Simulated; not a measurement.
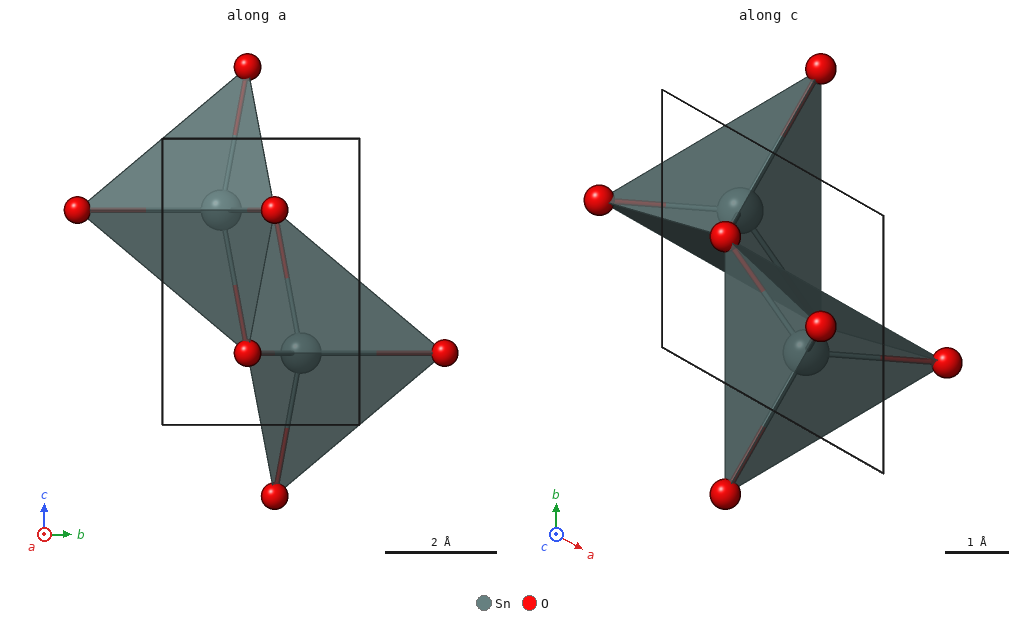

The figure gives a polyhedral picture of the atoms, viewed along the a axis and along the c axis. The frame is the simulation cell; atoms at its boundary are shown with their periodic copies. Some neighbours outside the box are added.

This input was run:
```yaml
crystal:
  lattice:
    - [4.0710427221, 0.0, 0.0]
    - [-2.035521361, 3.5727872084, 0.0]
    - [0.0, 0.0, 5.1854029691]
  atoms:
    - { symbol: Sn, position: [0.3511104838, 0.7022209675, 0.25] }
    - { symbol: Sn, position: [0.6488895162, 0.2977790325, 0.75] }
    - { symbol: O, position: [0.7156805601, 0.4313611203, 0.25] }
    - { symbol: O, position: [0.2843194399, 0.5686388797, 0.75] }
kpoints:
  mp_grid: { grid: [12, 12, 6] }
  band_path:
    path:
      - [0.0, 0.0, 0.0]
      - [0.5, 0.0, 0.0]
      - [0.3333333333, 0.3333333333, 0.0]
      - [0.0, 0.0, 0.5]
      - [0.5, 0.0, 0.5]
      - [0.3333333333, 0.3333333333, 0.5]
    npoints: 1
hamiltonian:
  xc: r2scan
scf:
  occupations: { method: fixed }
  n_extra_bands: 5
output:
  forces: true
  stress: true
  eigenvalues: true
```
Run as:
```sh
dft run input.yaml --threads 4 --pin off --max-ram 3686MiB --backend cpu --events-out ev --progress --plain --runs-dir out
```

Method used: DFT, r2SCAN, plane waves, PAW. It ran with a 500 eV plane-wave basis, the zone sampled with 12×12×6 points, no spin polarisation.

Metal or not?

Answer. A semiconductor at this level, with a gap of 0.72 eV, indirect; the smallest direct gap is 0.85 eV.

How far is the cell from zero pressure?

Answer. The computed pressure is 0.8 GPa (compressed: it would expand). The stress isn't hydrostatic: its largest component is 6.7 GPa in size.

The model was built from a structure type filled with these elements by a generator (whether the compound takes this form wasn't checked). The cell was then strained or its atoms displaced on purpose. A calculation with the program used it as input.

Timing: the r2SCAN single point behind this (4 atoms in its input) took 29 s on 4 threads (processor not recorded). The program was a development build.
